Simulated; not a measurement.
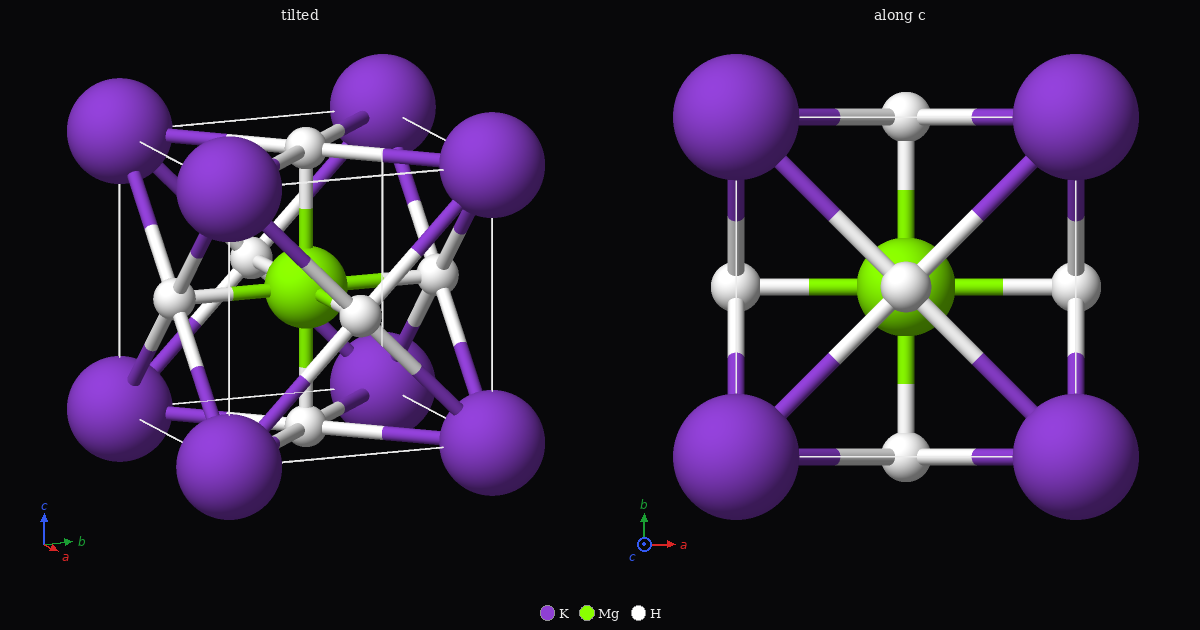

The crystal in a ball-and-stick representation, seen slightly off an axis and along the c axis. The conventional unit cell is drawn as a box. Cell: a = 4.02 Å, b = 4.02 Å, c = 4.02 Å, α = 90.00°, β = 90.00°, γ = 90.00°.

The structure comes from a structure based on an entry of the Crystallography Open Database. Earlier steps of the study may have refined or changed the cell and positions. It was the input of a calculation with the program.

> Notes on the structure:

The structure is one of KMgH₃. The structure has Pm-3m (No. 221) symmetry and a primitive cubic lattice. The arrangement is known as cubic perovskite. One cell contains 1 K, 1 Mg, 3 H, 5 atoms in all. K is coordinated by twelve H in a cuboctahedral arrangement at about 2.8 Å. Mg is linked to six H in an octahedral arrangement at about 2.0 Å. H is linked to four K and two Mg in a distorted octahedral arrangement (about 2.8 Å to K, 2.0 Å to Mg). The bonds build a three-dimensional framework.

All computed values are from DFT LDA, scalar-relativistic, plane waves, PAW. Settings: E_cut = 420 eV, an 8×8×8 k-point grid, Gaussian smearing of 0.02 eV, no spin polarisation.

> Classify it as metallic or gapped, with the value.

A semiconductor at this level, with a gap of 2.06 eV, indirect.

> Give the Bader charge of each element.

K +0.73 e; Mg +1.56 e; H -0.76 e.

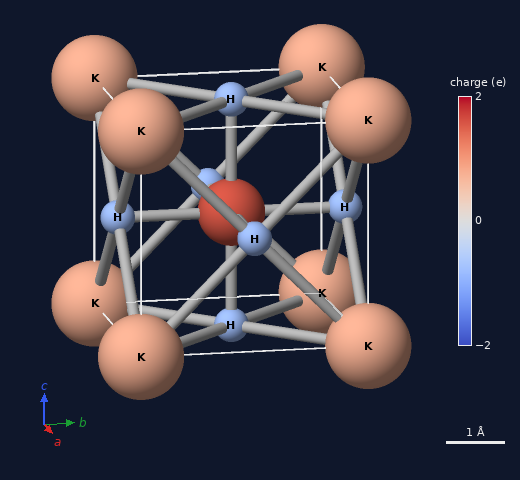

The atoms coloured by those charges. The run's cell of 5 atoms is drawn.

> Is this an equilibrium geometry for the method given?

No. All forces vanish to within 0.01 eV/Å. The pressure is -2.9 GPa, so the cell would contract.

Run time: the LDA single point behind this (5 atoms in its input) took 43 s on one thread of Arm Neoverse V2, with a peak memory of 0.4 GiB. The command was `dft run input.yaml --threads 1 --pin off --max-ram 2048MiB --backend cpu --events-out ev --progress --plain --runs-dir out`. The host was shared, and the program was a development build.
